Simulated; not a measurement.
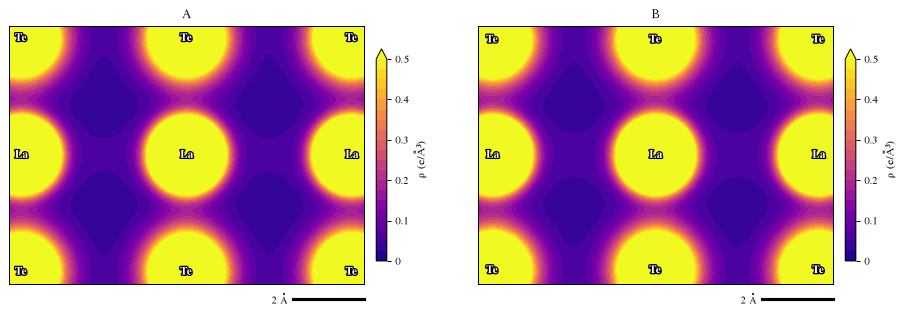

LaTe. The valence charge density (pseudo) of two cells that differ in size, on the (101̄) plane of each (indices in the axes of the calculation cell), at one length scale and on one colour scale: A has 35.5 Å³ an atom and B 34.1.

Theory: DFT PBE, scalar-relativistic, plane waves, PAW.

The larger cell:

```
La Te
1.0
     0.00000    3.28634    3.28634
     3.28634    0.00000    3.28634
     3.28634    3.28634    0.00000
La Te
1 1
Direct
  0.50000 0.50000 0.50000
  0.00000 0.00000 0.00000
```

The smaller cell: a = 4.587 Å, b = 4.587 Å, c = 4.587 Å, α = 60.00°, β = 60.00°, γ = 60.00°.

> What changes from the larger cell to the smaller?

From the larger cell to the smaller, the shortest La–Te contact goes from 3.29 to 3.24 Å, and the density at its midpoint from 0.18 to 0.19 e/Å³; the pressure goes from −2.0 to 0.0 GPa.

Of two timed runs behind this (PBE single point; inputs of 2 atoms), the shorter needed 5.1 s of wall time and the longer 20 s, on 2 threads of Arm Neoverse N1. The hosts were shared, and the program was a development build.
